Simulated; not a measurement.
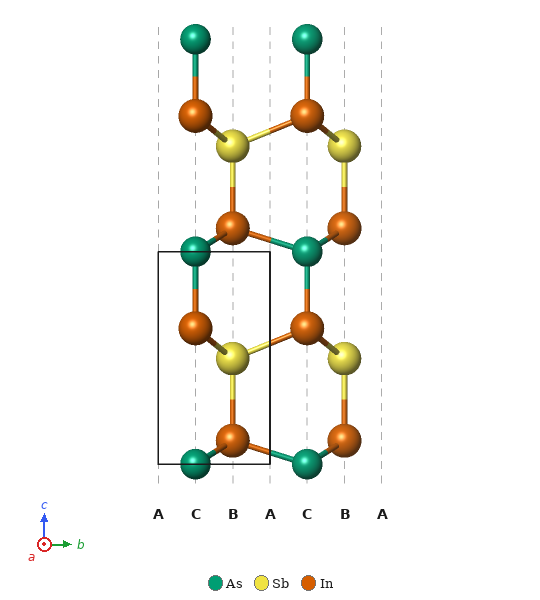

The picture looks along a close-packed row of the hexagonal mesh; c points upwards. The dashed lines mark the three columns A (0, 0), B (1/3, 2/3) and C (2/3, 1/3). The sequence starts with the first layer at or above the cell's origin.

In2SbAs (space group P3m1, No. 156). Coordinates: coordinates from a relaxation with DFT, r2SCAN, plane waves, PAW; the starting structure was generated, so it need not be a known form of this composition.

### Give the sequence of layers in one repeat, with element and column.

As(C) – In(B) – Sb(B) – In(C) (four layers in 7.36 Å).

### How are the As and Sb layers alone stacked?

As and Sb layers alone: CB, the hexagonal close-packed type.

### Which positions between or in the As and Sb layers do the other atoms fill?

In: two tetrahedral sites, counted in one hexagonal cell.

Run time: the r2SCAN relaxation behind this (4 atoms in its input) needed 1.7 min of wall time on 2 threads (processor not recorded). The program was a development build.
